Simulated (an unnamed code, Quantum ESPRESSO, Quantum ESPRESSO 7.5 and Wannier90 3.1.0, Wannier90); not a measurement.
# straight chain of alternating Au and Cu, spacing 2.39 Å: Wannier functions and conductance

How many channels does the wire offer, and does a small Wannier basis get them right? The wire: straight chain of alternating Au and Cu, spacing 2.39 Å.

Program: Quantum ESPRESSO 7.5 and Wannier90 3.1.0. Level of theory: plane-wave DFT, PBE, GBRV ultrasoft pseudopotentials (cross-check by the unnamed code with PAW datasets). Results are calculated unless marked as measured.

## (1) Set-up

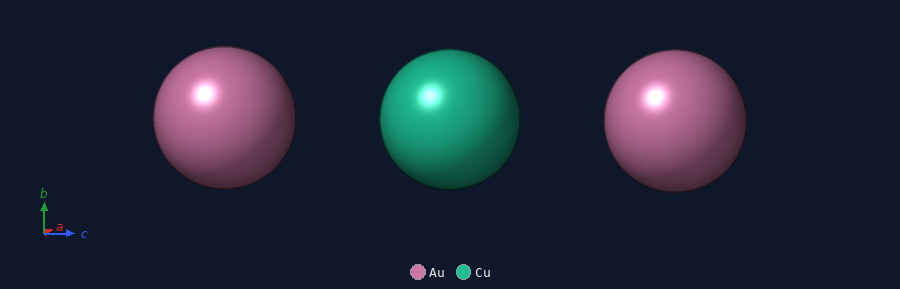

The cell as given, from the side, with the c axis across the page (gold pink, copper teal). Some periodic images of atoms are drawn too.

The cell holds 2 atoms: 1 Au and 1 Cu. Cell: a = 8.000 Å, b = 8.000 Å, c = 4.785 Å, α = 90.0°, β = 90.0°, γ = 90.0°. Vacuum lies along a and b. The structure's axis is c.

## (2) Self-consistent run

File scf.in:

```
&control
  prefix = 'scf'
  outdir = './out'
  pseudo_dir = './pseudo'
  calculation = 'scf'
  tprnfor = .true.
/
&system
  ibrav = 0
  nat = 2
  ntyp = 2
  ecutwfc = 34
  ecutrho = 170
  occupations = 'smearing'
  smearing = 'mv'
  degauss = 0.005
/
&electrons
  conv_thr = 1e-07
  mixing_beta = 0.4
  electron_maxstep = 120
  mixing_mode = 'local-TF'
/
ATOMIC_SPECIES
  Au  196.9666  au_pbe_v1.uspp.F.UPF
  Cu  63.5460  cu_pbe_v1.2.uspp.F.UPF
CELL_PARAMETERS angstrom
  8.00000000000000 0.00000000000000 0.00000000000000
  0.00000000000000 8.00000000000000 0.00000000000000
  0.00000000000000 0.00000000000000 4.78480000000000
ATOMIC_POSITIONS crystal
  Au  0.000000000000 0.000000000000 0.000000000000
  Cu  0.000000000000 0.000000000000 0.500000000000
K_POINTS automatic
  1 1 16 0 0 0
```

Run with:

```bash
> OMP_NUM_THREADS=1 mpirun -n 2 pw.x -nk 1 -in scf.in > scf.out
```

Log:

```text
Program PWSCF v.7.5 starts
[citation notice left out]

     Parallel version (MPI & OpenMP), running on       2 processor cores
     Number of MPI processes:                 2
     Threads/MPI process:                     1

     MPI processes distributed on     1 nodes
[...]
Current dimensions of program PWSCF are:
     Max number of different atomic species (ntypx) = 10
     Max number of k-points (npk) =  40000
     Max angular momentum in pseudopotentials (lmaxx) =  4
     Message from routine setup:
     using ibrav=0 with symmetry is DISCOURAGED, use correct ibrav instead

     R & G space division:  proc/nbgrp/npool/nimage =       2
     Subspace diagonalization in iterative solution of the eigenvalue problem:
     a serial algorithm will be used

     Parallelization info
     --------------------
     sticks:   dense  smooth     PW     G-vecs:    dense   smooth      PW
     Min        1546    1234    340                38676    27638    4100
     Max        1547    1235    341                38677    27639    4101
     Sum        3093    2469    681                77353    55277    8201

     Using Slab Decomposition

     bravais-lattice index     =            0
     lattice parameter (alat)  =      15.1178  a.u.
     unit-cell volume          =    2066.5236 (a.u.)^3
     number of atoms/cell      =            2
     number of atomic types    =            2
     number of electrons       =        30.00
     number of Kohn-Sham states=           19
     kinetic-energy cutoff     =      34.0000  Ry
     charge density cutoff     =     170.0000  Ry
     scf convergence threshold =      1.0E-07
     mixing beta               =       0.4000
     number of iterations used =            8  local-TF  mixing
     Exchange-correlation= SLA  PW   PBE  PBE
                           (   1   4   3   4   0   0   0)

     celldm(1)=  15.117809  celldm(2)=   0.000000  celldm(3)=   0.000000
     celldm(4)=   0.000000  celldm(5)=   0.000000  celldm(6)=   0.000000

     crystal axes: (cart. coord. in units of alat)
               a(1) = (   1.000000   0.000000   0.000000 )
               a(2) = (   0.000000   1.000000   0.000000 )
               a(3) = (   0.000000   0.000000   0.598100 )

     reciprocal axes: (cart. coord. in units 2 pi/alat)
               b(1) = (  1.000000  0.000000  0.000000 )
               b(2) = (  0.000000  1.000000  0.000000 )
               b(3) = (  0.000000  0.000000  1.671961 )

     PseudoPot. # 1 for Au read from file:
     ./pseudo/au_pbe_v1.uspp.F.UPF
     Pseudo is Ultrasoft + core correction, Zval = 11.0
     Generated by new atomic code, or converted to UPF format
     Using radial grid of  985 points,  7 beta functions with:
                l(1) =   0
                l(2) =   0
                l(3) =   1
                l(4) =   1
                l(5) =   2
                l(6) =   2
                l(7) =   3
     Q(r) pseudized with  6 coefficients,  rinner =    1.900   1.900   1.900
                                                       1.900   1.900   1.900
                                                       1.900

     PseudoPot. # 2 for Cu read from file:
     ./pseudo/cu_pbe_v1.2.uspp.F.UPF
     Pseudo is Ultrasoft + core correction, Zval = 19.0
     Generated by new atomic code, or converted to UPF format
     Using radial grid of  867 points,  6 beta functions with:
                l(1) =   0
                l(2) =   0
                l(3) =   1
                l(4) =   1
                l(5) =   2
                l(6) =   2
     Q(r) pseudized with  8 coefficients,  rinner =    1.150   1.150   1.150
                                                       1.150   1.150

     atomic species   valence    mass     pseudopotential
     Au               11.00   196.96660     Au( 1.00)
     Cu               19.00    63.54600     Cu( 1.00)

     16 Sym. Ops., with inversion, found

   Cartesian axes

     site n.     atom                  positions (alat units)
         1        Au     tau(   1) = (   0.0000000   0.0000000   0.0000000  )
         2        Cu     tau(   2) = (   0.0000000   0.0000000   0.2990500  )

     number of k points=     9  Marzari-Vanderbilt smearing, width (Ry)=  0.0050
                       cart. coord. in units 2pi/alat
        k(    1) = (   0.0000000   0.0000000   0.0000000), wk =   0.1250000
        k(    2) = (   0.0000000   0.0000000   0.1044976), wk =   0.2500000
        k(    3) = (   0.0000000   0.0000000   0.2089952), wk =   0.2500000
        k(    4) = (   0.0000000   0.0000000   0.3134927), wk =   0.2500000
        k(    5) = (   0.0000000   0.0000000   0.4179903), wk =   0.2500000
        k(    6) = (   0.0000000   0.0000000   0.5224879), wk =   0.2500000
        k(    7) = (   0.0000000   0.0000000   0.6269855), wk =   0.2500000
        k(    8) = (   0.0000000   0.0000000   0.7314830), wk =   0.2500000
        k(    9) = (   0.0000000   0.0000000  -0.8359806), wk =   0.1250000

     Dense  grid:    77353 G-vectors     FFT dimensions: (  64,  64,  40)

     Smooth grid:    55277 G-vectors     FFT dimensions: (  60,  60,  36)

     Estimated max dynamical RAM per process >     247.63 MB

     Estimated total dynamical RAM >     495.27 MB

     Check: negative core charge=   -0.000001

     Initial potential from superposition of free atoms

     starting charge      28.9999, renormalised to      30.0000

     negative rho (up, down):  1.920E-03 0.000E+00
     Starting wfcs are   22 randomized atomic wfcs

     total cpu time spent up to now is        1.0 secs

     per-process dynamical memory:    41.4 Mb

     Self-consistent Calculation

     iteration #  1     ecut=    34.00 Ry     beta= 0.40
     Davidson diagonalization with overlap
     ethr =  1.00E-02,  avg # of iterations =  3.7

     negative rho (up, down):  1.391E-02 0.000E+00

     total cpu time spent up to now is        2.7 secs

     total energy              =    -518.48520873 Ry
     estimated scf accuracy    <       1.06173881 Ry

     iteration #  2     ecut=    34.00 Ry     beta= 0.40
[...]
negative rho (up, down):  2.614E-02 0.000E+00

[...]
total energy              =    -518.46576139 Ry
     estimated scf accuracy    <       0.22791138 Ry

     iteration #  3     ecut=    34.00 Ry     beta= 0.40
[...]
negative rho (up, down):  2.168E-02 0.000E+00

[...]
total energy              =    -518.53057162 Ry
     estimated scf accuracy    <       0.06164199 Ry

     iteration #  4     ecut=    34.00 Ry     beta= 0.40
[...]
negative rho (up, down):  4.704E-03 0.000E+00

[...]
total energy              =    -518.51174961 Ry
     estimated scf accuracy    <       0.03737400 Ry

     iteration #  5     ecut=    34.00 Ry     beta= 0.40
[...]
negative rho (up, down):  8.656E-03 0.000E+00

[...]
total energy              =    -518.51285377 Ry
     estimated scf accuracy    <       0.14739244 Ry

     iteration #  6     ecut=    34.00 Ry     beta= 0.40
[...]
negative rho (up, down):  5.162E-03 0.000E+00

[...]
total energy              =    -518.52277130 Ry
     estimated scf accuracy    <       0.00315257 Ry

     iteration #  7     ecut=    34.00 Ry     beta= 0.40
[...]
negative rho (up, down):  2.126E-03 0.000E+00

[...]
total energy              =    -518.52365034 Ry
     estimated scf accuracy    <       0.00116882 Ry

     iteration #  8     ecut=    34.00 Ry     beta= 0.40
[...]
negative rho (up, down):  1.132E-03 0.000E+00

[...]
total energy              =    -518.52369991 Ry
     estimated scf accuracy    <       0.00003951 Ry

     iteration #  9     ecut=    34.00 Ry     beta= 0.40
[...]
negative rho (up, down):  1.442E-04 0.000E+00

[...]
total energy              =    -518.52370686 Ry
     estimated scf accuracy    <       0.00014915 Ry

     iteration # 10     ecut=    34.00 Ry     beta= 0.40
[...]
negative rho (up, down):  6.211E-05 0.000E+00

[...]
total energy              =    -518.52369130 Ry
     estimated scf accuracy    <       0.00012466 Ry

     iteration # 11     ecut=    34.00 Ry     beta= 0.40
[...]
negative rho (up, down):  5.979E-05 0.000E+00

[...]
total energy              =    -518.52369600 Ry
     estimated scf accuracy    <       0.00001093 Ry

     iteration # 12     ecut=    34.00 Ry     beta= 0.40
[...]
negative rho (up, down):  3.168E-05 0.000E+00

[...]
total energy              =    -518.52369716 Ry
     estimated scf accuracy    <       0.00000063 Ry

     iteration # 13     ecut=    34.00 Ry     beta= 0.40
[...]
negative rho (up, down):  2.571E-05 0.000E+00

[...]
total energy              =    -518.52369737 Ry
     estimated scf accuracy    <       0.00000081 Ry

     iteration # 14     ecut=    34.00 Ry     beta= 0.40
[...]
negative rho (up, down):  2.760E-05 0.000E+00

[...]
total energy              =    -518.52369728 Ry
     estimated scf accuracy    <       0.00000030 Ry

     iteration # 15     ecut=    34.00 Ry     beta= 0.40
[...]
negative rho (up, down):  2.810E-05 0.000E+00

[...]
total energy              =    -518.52369726 Ry
     estimated scf accuracy    <       0.00000012 Ry

     iteration # 16     ecut=    34.00 Ry     beta= 0.40
[...]
negative rho (up, down):  2.974E-05 0.000E+00

[...]
End of self-consistent calculation

          k = 0.0000 0.0000 0.0000 (  6941 PWs)   bands (ev):

  -114.2856 -71.8645 -71.6455 -71.6455  -8.2458  -6.3641  -6.3641  -5.2551
    -5.2538  -5.0676  -4.3269  -4.3252  -3.8808  -3.7770  -3.7770  -0.2879
    -0.2879   0.7077   1.3928

          k = 0.0000 0.0000 0.1045 (  6941 PWs)   bands (ev):

  -114.2856 -71.8646 -71.6454 -71.6454  -8.2068  -6.3509  -6.3509  -5.2523
    -5.2511  -5.0544  -4.3293  -4.3277  -3.8999  -3.8120  -3.8120  -0.2406
    -0.2406   0.3585   1.4257

          k = 0.0000 0.0000 0.2090 (  6941 PWs)   bands (ev):

  -114.2856 -71.8648 -71.6454 -71.6454  -8.0909  -6.3113  -6.3113  -5.2446
    -5.2433  -5.0153  -4.3376  -4.3360  -3.9574  -3.9096  -3.9096  -0.3615
    -0.1037  -0.1037   1.5053

          k = 0.0000 0.0000 0.3135 (  6917 PWs)   bands (ev):

  -114.2855 -71.8650 -71.6453 -71.6453  -7.9014  -6.2472  -6.2472  -5.2326
    -5.2315  -4.9515  -4.3494  -4.3479  -4.0540  -4.0540  -4.0540  -1.1586
     0.1107   0.1107   1.6304

          k = 0.0000 0.0000 0.4180 (  6901 PWs)   bands (ev):

  -114.2855 -71.8653 -71.6454 -71.6454  -7.6439  -6.1629  -6.1629  -5.2182
    -5.2171  -4.8654  -4.3652  -4.3637  -4.2260  -4.2260  -4.1883  -1.9323
     0.3889   0.3889   1.8037

          k = 0.0000 0.0000 0.5225 (  6877 PWs)   bands (ev):

  -114.2855 -71.8655 -71.6453 -71.6453  -7.3311  -6.0652  -6.0652  -5.2032
    -5.2022  -4.7662  -4.4048  -4.4048  -4.3808  -4.3794  -4.3590  -2.6314
     0.7196   0.7196   2.0262

[...]
the Fermi energy is    -3.7553 ev

!    total energy              =    -518.52369730 Ry
     estimated scf accuracy    <          2.7E-09 Ry
     smearing contrib. (-TS)   =       0.00019657 Ry
     internal energy E=F+TS    =    -518.52389386 Ry

     The total energy is F=E-TS. E is the sum of the following terms:
     one-electron contribution =    -740.01675142 Ry
     hartree contribution      =     375.85848854 Ry
     xc contribution           =    -100.89405898 Ry
     ewald contribution        =     -53.47157201 Ry

     convergence has been achieved in  16 iterations

     negative rho (up, down):  2.974E-05 0.000E+00

     Forces acting on atoms (cartesian axes, Ry/au):

     atom    1 type  1   force =     0.00000000    0.00000000    0.00000000
     atom    2 type  2   force =     0.00000000    0.00000000    0.00000000

     Total force =     0.000000     Total SCF correction =     0.000000

[...]
=------------------------------------------------------------------------------=
   JOB DONE.
=------------------------------------------------------------------------------=
```

It took 29 s on 2 MPI ranks of Arm Neoverse V2, shared host; peak memory 0.58 GiB; 57 s of CPU time.

This step gave:

| Item | Value |
| --- | --- |
| free energy | -7054.8743 eV |
| Fermi energy | -3.755 eV |

The program's own clock; routines nest. Time by routine:

```csv
routine,wall time (s),calls
PWSCF,28.26,1
electrons,26.77,1
c_bands,10.88,16
cegterg,10.32,144
h_psi,8.34,541
fftw,8.03,16314
sum_band,7.75,16
vloc_psi,7.35,541
newd,5.62,17
mix_rho,2.47,16
ffts,1.32,1878
init_run,0.85,1
calbec,0.73,721
h_psi:calbec,0.49,541
```

The run needed 16 iterations to bring the estimated error under 1e-07 Ry.

## (3) Full uniform mesh without symmetry

Wannier90 needs the states on a whole uniform mesh, listed point by point, without symmetry.

nscf.in, as its differences from the input of step 2:

```diff
@@ -1,7 +1,6 @@
 &control
-  prefix = 'scf'
+  prefix = 'nscf'
   outdir = './out'
   pseudo_dir = './pseudo'
-  calculation = 'scf'
-  tprnfor = .true.
+  calculation = 'nscf'
 /
@@ -16,5 +15,8 @@
   degauss = 0.005
+  nosym = .true.
+  noinv = .true.
+  nbnd = 33
 /
 &electrons
-  conv_thr = 1e-07
+  conv_thr = 1e-09
   mixing_beta = 0.4
@@ -22,2 +24,3 @@
   mixing_mode = 'local-TF'
+  diago_full_acc = .true.
 /
@@ -33,3 +36,11 @@
   Cu  0.000000000000 0.000000000000 0.500000000000
-K_POINTS automatic
-  1 1 16 0 0 0
+K_POINTS crystal
+8
+  0.0000000000 0.0000000000 0.0000000000 0.125
+  0.0000000000 0.0000000000 0.1250000000 0.125
+  0.0000000000 0.0000000000 0.2500000000 0.125
+  0.0000000000 0.0000000000 0.3750000000 0.125
+  0.0000000000 0.0000000000 0.5000000000 0.125
+  0.0000000000 0.0000000000 0.6250000000 0.125
+  0.0000000000 0.0000000000 0.7500000000 0.125
+  0.0000000000 0.0000000000 0.8750000000 0.125
```

Run with:

```bash
> cp -r out/scf.save out/nscf.save
> cp out/scf.xml out/nscf.xml
> OMP_NUM_THREADS=1 mpirun -n 2 pw.x -nk 1 -in nscf.in > nscf.out
```

Log:

```text
[banner, memory and clock lines left out]
Program PWSCF v.7.5 starts
[citation notice left out]

[...]
bravais-lattice index     =            0
     lattice parameter (alat)  =      15.1178  a.u.
     unit-cell volume          =    2066.5236 (a.u.)^3
     number of atoms/cell      =            2
     number of atomic types    =            2
     number of electrons       =        30.00
     number of Kohn-Sham states=           33
     kinetic-energy cutoff     =      34.0000  Ry
     charge density cutoff     =     170.0000  Ry
     Exchange-correlation= SLA  PW   PBE  PBE
                           (   1   4   3   4   0   0   0)

[...]
PseudoPot. # 1 for Au read from file:
     ./pseudo/au_pbe_v1.uspp.F.UPF
     Pseudo is Ultrasoft + core correction, Zval = 11.0
     Generated by new atomic code, or converted to UPF format
     Using radial grid of  985 points,  7 beta functions with:
                l(1) =   0
                l(2) =   0
                l(3) =   1
                l(4) =   1
                l(5) =   2
                l(6) =   2
                l(7) =   3
     Q(r) pseudized with  6 coefficients,  rinner =    1.900   1.900   1.900
                                                       1.900   1.900   1.900
                                                       1.900

     PseudoPot. # 2 for Cu read from file:
     ./pseudo/cu_pbe_v1.2.uspp.F.UPF
     Pseudo is Ultrasoft + core correction, Zval = 19.0
     Generated by new atomic code, or converted to UPF format
     Using radial grid of  867 points,  6 beta functions with:
                l(1) =   0
                l(2) =   0
                l(3) =   1
                l(4) =   1
                l(5) =   2
                l(6) =   2
     Q(r) pseudized with  8 coefficients,  rinner =    1.150   1.150   1.150
                                                       1.150   1.150

     atomic species   valence    mass     pseudopotential
     Au               11.00   196.96660     Au( 1.00)
     Cu               19.00    63.54600     Cu( 1.00)

     No symmetry found

[...]
number of k points=     8  Marzari-Vanderbilt smearing, width (Ry)=  0.0050
[...]
Dense  grid:    77353 G-vectors     FFT dimensions: (  64,  64,  40)

     Smooth grid:    55277 G-vectors     FFT dimensions: (  60,  60,  36)

     Check: negative core charge=   -0.000001

     The potential is recalculated from file :
     ./out/nscf.save/charge-density

     negative rho (up, down):  2.974E-05 0.000E+00
     Starting wfcs are   22 randomized atomic wfcs +   11 random wfcs

     Band Structure Calculation
     Davidson diagonalization with overlap
     c_bands:  1 eigenvalues not converged
     c_bands:  1 eigenvalues not converged

     ethr =  3.33E-12,  avg # of iterations = 83.5

     End of band structure calculation

          k = 0.0000 0.0000 0.0000 (  6941 PWs)   bands (ev):

  -114.2845 -71.8634 -71.6444 -71.6444  -8.2455  -6.3637  -6.3637  -5.2548
    -5.2535  -5.0674  -4.3261  -4.3243  -3.8801  -3.7763  -3.7763  -0.2878
    -0.2878   0.7079   1.3936   2.6597   3.2636   4.2368   4.2368   4.4606
     4.8009   6.0401   6.0401   7.6023   7.6023   7.7138   8.1355   8.2913
     8.2913

          k = 0.0000 0.0000 0.2090 (  6941 PWs)   bands (ev):

  -114.2845 -71.8637 -71.6443 -71.6443  -8.0906  -6.3110  -6.3110  -5.2444
    -5.2431  -5.0152  -4.3367  -4.3352  -3.9567  -3.9089  -3.9089  -0.3613
    -0.1036  -0.1036   1.5061   2.7583   4.3476   4.3476   4.4408   4.5536
     4.9251   5.3394   5.3394   6.3887   7.5290   7.6341   7.6341   8.8344
     8.9233

[...]
the Fermi energy is    -3.7577 ev
     (compare with:    -3.7553 eV, computed in scf)

[...]
```

Wall time 20 s (2 MPI ranks); peak memory 0.25 GiB; 41 s of CPU time.

Numbers from this step:

```
Fermi energy : -3.758 eV
```

The program's own clock; routines nest. Time by routine:

| routine | wall time (s) | calls |
| --- | --- | --- |
| PWSCF | 19.84 | 1 |
| electrons | 19.13 | 1 |
| c_bands | 19.13 | 1 |
| cegterg | 18.68 | 36 |
| h_psi | 12.27 | 712 |
| vloc_psi | 10.86 | 712 |
| fftw | 9.9 | 19136 |
| h_psi:calbec | 0.7 | 712 |
| calbec | 0.7 | 712 |
| cdiaghg | 0.69 | 676 |
| add_vuspsi | 0.67 | 712 |
| s_psi | 0.65 | 712 |
| init_run | 0.53 | 1 |
| newd | 0.34 | 1 |

(Part 1 of 5 ends here.)

[Logs are printed without paths, hosts, clocks, repeated set-up lines and the standing remarks that a program may print on its own settings, such as how far it seeks lower states.]

[Hosts, paths, dates, database ids (printed as entryN), source tags and the programs' standing remarks are cut or masked in the printed files.]

[Maps of the electrostatic potential energy from the unnamed code leave out the sawtooth potential of an applied field or a dipole correction, so their vacuum need not be flat; planar profiles and work functions include it.]
